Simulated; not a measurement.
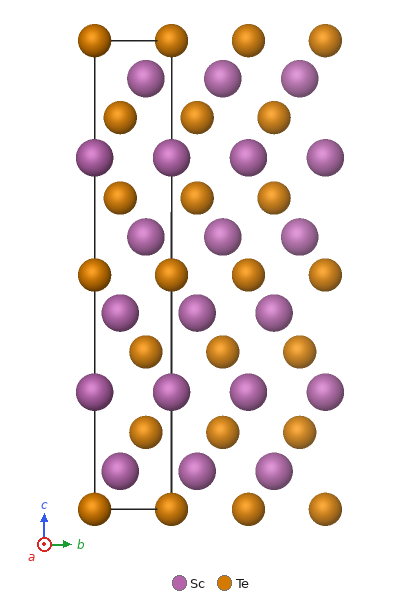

The picture looks along a close-packed row of the hexagonal mesh; c points upwards. Every atom sits on one of the three columns of the mesh; call them A, B, C in the order in which they first turn up. The sequence starts with the first layer at or above the cell's origin.

ScTe. Coordinates: the geometry relaxed with DFT PBE, scalar-relativistic, plane waves, PAW; the starting structure was generated, so it need not be a known form of this composition.

List the layers of one repeat.

Answer. Te(A) – Sc(B) – Te(C) – Sc(A) – Te(C) – Sc(B) – Te(A) – Sc(C) – Te(B) – Sc(A) – Te(B) – Sc(C) (twelve layers in 21.49 Å).

How are the Te layers alone stacked?

Answer. Te layers alone: ACCABB, a sequence in which some neighbouring layers lie directly above each other.

Which positions between or in the Te layers do the other atoms fill?

Answer. Sc: four octahedral sites and two trigonal-prismatic sites, counted in one hexagonal cell.

Heights of the layers:

```json
{"layer": "1", "atoms (column)": "Te(A)", "height (Å)": "0.00", "to next (Å)": "1.74"}
{"layer": "2", "atoms (column)": "Sc(B)", "height (Å)": "1.74", "to next (Å)": "1.78"}
{"layer": "3", "atoms (column)": "Te(C)", "height (Å)": "3.53", "to next (Å)": "1.84"}
{"layer": "4", "atoms (column)": "Sc(A)", "height (Å)": "5.37", "to next (Å)": "1.84"}
{"layer": "5", "atoms (column)": "Te(C)", "height (Å)": "7.22", "to next (Å)": "1.78"}
{"layer": "6", "atoms (column)": "Sc(B)", "height (Å)": "9.00", "to next (Å)": "1.74"}
{"layer": "7", "atoms (column)": "Te(A)", "height (Å)": "10.74", "to next (Å)": "1.74"}
{"layer": "8", "atoms (column)": "Sc(C)", "height (Å)": "12.49", "to next (Å)": "1.78"}
{"layer": "9", "atoms (column)": "Te(B)", "height (Å)": "14.27", "to next (Å)": "1.84"}
{"layer": "10", "atoms (column)": "Sc(A)", "height (Å)": "16.11", "to next (Å)": "1.84"}
{"layer": "11", "atoms (column)": "Te(B)", "height (Å)": "17.96", "to next (Å)": "1.78"}
{"layer": "12", "atoms (column)": "Sc(C)", "height (Å)": "19.74", "to next (Å)": "1.74"}
```

Timing: the PBE cell relaxation behind this (12 atoms in its input) took 11 min of wall time on one thread of Arm Neoverse V1, with a peak memory of 1.1 GiB. The command was `dft run input.yaml --threads 1 --pin off --max-ram 2560MiB --backend cpu --events-out ev --progress --plain --runs-dir out`. The host was shared, and the program was a development build.
